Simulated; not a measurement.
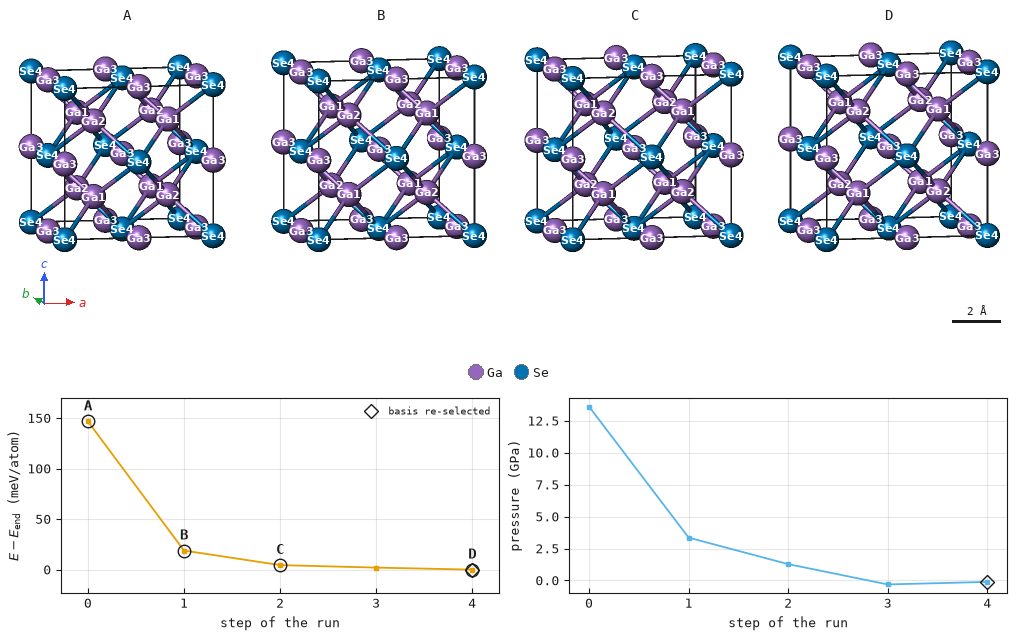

Frames of a relaxation of crystalline Ga3Se (a generated structure, set up in Fm-3m) (coarse preliminary run), marked on the history of the run. The picture is a ball-and-stick view of the conventional cell (4 times the calculation's cell), seen slightly off an axis. Lengths and directions refer to the drawn axes.

These are results of DFT PBE, scalar-relativistic, plane waves, PAW, not measurements. Set-up: plane-wave cutoff 420 eV; k-point mesh 6 × 6 × 6; occupations gaussian; smearing width 0.1 eV; no spin polarisation; cell and atoms relaxed; force threshold 0.04 eV/Å; at most 70 steps.

**What happens along the run?**

The atoms keep their places relative to the cell (all moves are under 0.005 Å). The volume changes by +26.8 %, with a = b = c 6.477 → 7.010 Å (+8.2 %). Among the contacts that change: Ga1–Se4 2.805 → 3.035 Å. The space group stays Fm-3m (No. 225). After 3 accepted moves (4 points after the start) the energy has fallen by 147 meV per atom. All forces vanish by symmetry, so only the cell relaxes. The pressure goes from 13.61 to −0.11 GPa. At 1 point the geometry stayed and the basis and grid were re-selected for the new cell (energy shift of 2.0 meV per atom at most each time). Cost: 7.1 s on 1 thread of Intel(R) Xeon(R) 6975P-C (Granite Rapids), with other jobs on the host, peak memory 0.45 GiB. Energy changes below include the shifts from bases selected anew. From step 0 to 1: volume +15.3 %, energy −128 meV per atom. From step 1 to 2: volume +5.3 %, energy −14.4 meV per atom. From step 2 to 4: volume +4.4 %, energy −4.5 meV per atom.
